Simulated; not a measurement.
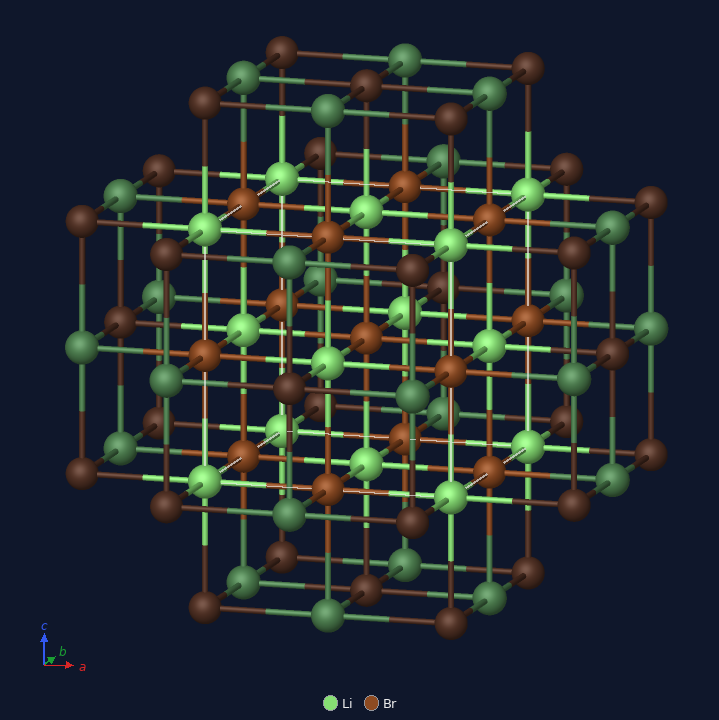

A ball-and-stick rendering, viewed slightly off an axis. The box is the conventional unit cell; atoms on or close to its faces, edges and corners are drawn wherever they repeat. The bonded neighbours beyond the faces are included, in fainter colours.

LiBr, rock salt (NaCl type), space group Fm-3m (No. 225), a = 5.479 Å, b = 5.479 Å, c = 5.479 Å, α = 90.00°, β = 90.00°, γ = 90.00°. Provenance: a structure type filled with these elements by a generator (whether the compound takes this form wasn't checked). Earlier steps of the study may have refined or changed the cell and positions. A calculation with the program used it as input.

This one geometry was computed with an electronic-structure code (DFT, plane waves, PAW) at five levels of theory: PBE, PBE with spin-orbit coupling, HSE06, r2SCAN and PBE0. It was relaxed beforehand with r2SCAN.

Question: How does the band gap change with the level of theory?

Answer: PBE with spin-orbit coupling: a gap of 4.81 eV, direct; PBE: a gap of 4.99 eV, indirect, though the smallest direct gap is only 6 meV larger; r2SCAN: a gap of 5.88 eV, indirect, though the smallest direct gap is only 2 meV larger; HSE06: a gap of 6.21 eV, indirect, though the smallest direct gap is only 4 meV larger; PBE0: a gap of 6.90 eV, indirect, though the smallest direct gap is only 5 meV larger.

Question: Collect the results in a table.

Answer:
| level | cutoff (eV) | k-mesh of the run's cell | gap (eV) | pressure (GPa) |
| --- | --- | --- | --- | --- |
| PBE | 420 | 8×8×8 | 4.99 | 0.5 |
| PBE with spin-orbit coupling | 420 | 8×8×8 | 4.81 | 0.5 |
| HSE06 | 420 | 6×6×6 | 6.21 | -0.1 |
| r2SCAN | 500 | 8×8×8 | 5.88 | 0.0 |
| PBE0 | 420 | 6×6×6 | 6.90 | -0.1 |

Gaps are taken on the k-mesh, the band path or extra points of each run.

Timing: 5 timed runs behind this (inputs of 2 atoms) needed 0.88 to 32 s of wall time each (median 3.3 s), on 2 threads of Arm Neoverse V1. For example: PBE band structure, 0.88 s; r2SCAN single point, 1.7 s; PBE0 single point, 30 s; HSE06 single point, 32 s. Launch command: `dft run input.yaml --threads 2 --pin off --max-ram 2211MiB --backend cpu --events-out ev --progress --plain --runs-dir out`. This isn't a like-for-like benchmark. The hosts were shared with other jobs. The program was a development build.
